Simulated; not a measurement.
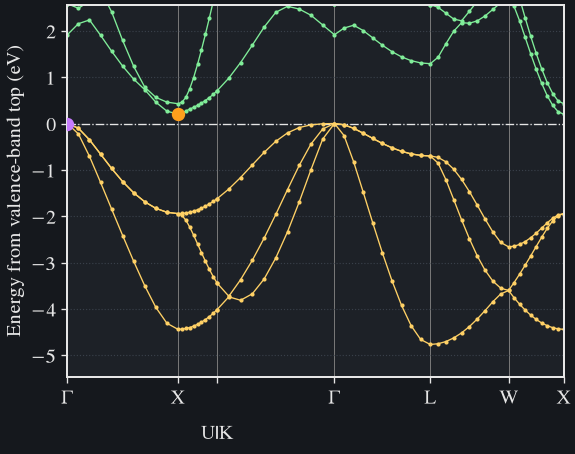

Band structure of antifluorite-type Mg2Si, space group Fm-3m (No. 225), 3 atoms in the primitive cell, relaxed with r2SCAN (cubic a = 6.338 Å). Level of theory: PBE, built-in PAW set, no spin polarisation, no spin-orbit coupling, 8×8×8 k mesh, 420 eV cutoff. Energies are counted from the top of the valence band.

The material is gapped. The gap along this path is 0.20 eV and indirect, from the valence-band top at Γ to the conduction-band bottom at X; the smallest direct gap is 1.92 eV, at Γ. Three bands meet at the valence-band top at Γ: it is triply degenerate (spin aside). The direct gaps are 1.92 eV at Γ, 1.99 eV at L and 2.15 eV at X.

LDA, GGA and most meta-GGA functionals understate gaps. The cell was built by a generator and needn't be a form met in nature.

Time and hardware: the PBE band structure behind this (3 atoms in its input) took 1.7 s of wall time on 2 threads of Arm Neoverse V1, with a peak memory of 0.3 GiB. The host was shared, so the time is rough. The program was a development build.
